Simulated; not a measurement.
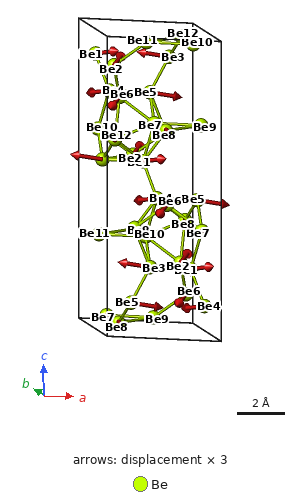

This is a relaxation of crystalline Be (built on the alpha-boron_166 type) (coarse preliminary run). The starting structure is drawn; red arrows show the displacements (the part carried along by the change of the cell is left out), magnified 3 times.

Style: ball-and-stick. Shown: the conventional cell (3 times the calculation's cell), slightly off an axis. Lengths and directions refer to the drawn axes.

Case: alpha-boron type (R-3m, No. 166).

Method: DFT PBE, scalar-relativistic, plane waves, PAW. (plane-wave cutoff 420 eV; k-point mesh 6 × 6 × 6; occupations gaussian; smearing width 0.1 eV; no spin polarisation; cell and atoms relaxed; force threshold 0.04 eV/Å; at most 70 steps)

**Describe the change and its energy.**

After 11 accepted moves (13 points after the start) the energy has fallen by 8.719 eV per cell of the calculation. Largest force component: 3.5 eV/Å at the start, 0.013 eV/Å at the end. The pressure goes from 50.18 to −0.04 GPa. At 2 points the geometry stayed and the basis and grid were re-selected for the new cell (energy shift of 45.3 meV per cell of the calculation at most each time). The largest moves relative to the cell, 0.50 Å, are those of Be1, Be2, Be3, Be4, Be5 and Be6. Be5 goes roughly along [2 1 0]. The drawn cell changes as follows: a = b 5.159 → 5.231 Å (+1.4 %), c 13.197 → 16.881 Å (+27.9 %); the volume changes by +31.5 %. Among the contacts that change: Be1–Be2 1.840 → 2.713 Å, Be1–Be4 1.753 → 2.154 Å, Be1–Be7 1.888 → 2.189 Å, Be1–Be11 1.896 → 2.157 Å. Near contacts open: Be1–Be2 (1.84 → 2.71 Å), Be1–Be3 (1.84 → 2.71 Å), Be2–Be3 (1.84 → 2.71 Å), Be4–Be5 (1.84 → 2.71 Å). Bond angles that change, for instance: Be3–Be5–Be11 129.2° → 175.9°, Be7–Be5–Be8 107.0° → 95.1°, Be7–Be5–Be11 59.3° → 55.8°. The space group stays R-3m (No. 166).

Run time: the PBE cell relaxation behind this (12 atoms in its input) needed 43 s of wall time on one thread (processor not recorded). The program was a development build.
